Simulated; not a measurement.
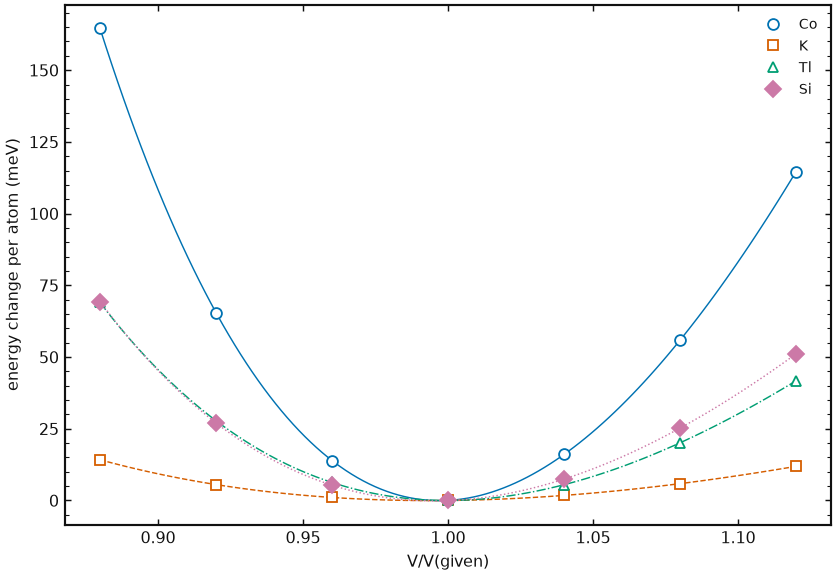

Calculation: plane-wave DFT, scalar-relativistic PAW made under PBE with cores redone for the functional, no dispersion; the given relaxed cell is scaled uniformly, energy at zero smearing counts from the unscaled cell, pressure at the given Fermi-Dirac smearing is positive in compression. Level: LDA, no spin polarisation.

```tsv
setting	value
wave cutoff	420 eV
smearing width	0.1 eV
```

Figure. Energy change per atom against V/V(given), with one curve for each element, for Co, K, Si and Tl (all in space group P6_3/mmc (No. 194)).

Settings that differ: Co: k mesh 25×25×13; K: k mesh 9×9×5; Tl: k mesh 17×17×10; Si: k mesh 15×15×8; V(given) differs: Co 9.64 Å³/atom, K 64.67 Å³/atom, Tl 27.27 Å³/atom, Si 13.83 Å³/atom.

The fitted equilibrium volumes, smallest first, are Co 9.61, Si 13.77, Tl 27.26, K 64.26 Å³/atom. The fitted bulk moduli, smallest first, are K 4, Tl 43, Si 95, Co 314 GPa.

Caveats: held non-magnetic: a magnetic state may lie lower (Co).

Input of one of the runs behind the figure:
```
crystal:
  lattice:
    - [3.2595099697, 0.0, 0.0]
    - [-1.6297549848, 2.8228184376, 0.0]
    - [0.0, 0.0, 5.2159435763]
  atoms:
    - { symbol: Tl, position: [0.3333333333, 0.6666666667, 0.25] }
    - { symbol: Tl, position: [0.6666666667, 0.3333333333, 0.75] }
hamiltonian:
  xc: lda
  pseudopotentials:
    kind: paw
    paw:
      Tl: "pseudopotentials/Tl.paw"
basis:
  ecutwfc: 420
  fft_grid_basis: typed
kpoints:
  mp_grid: { grid: [17, 17, 10], shift: [0, 0, 0] }
magnetization:
  spin_polarized: false
scf:
  occupations: { method: fermi_dirac, width: 0.1 }
output:
  stress: true
```

Timing: 28 timed runs behind this (inputs of 2 atoms) took 0.7 to 2.2 s of wall time each (median 1.6 s), on 2 to 4 threads (processor not recorded). The program was a development build.
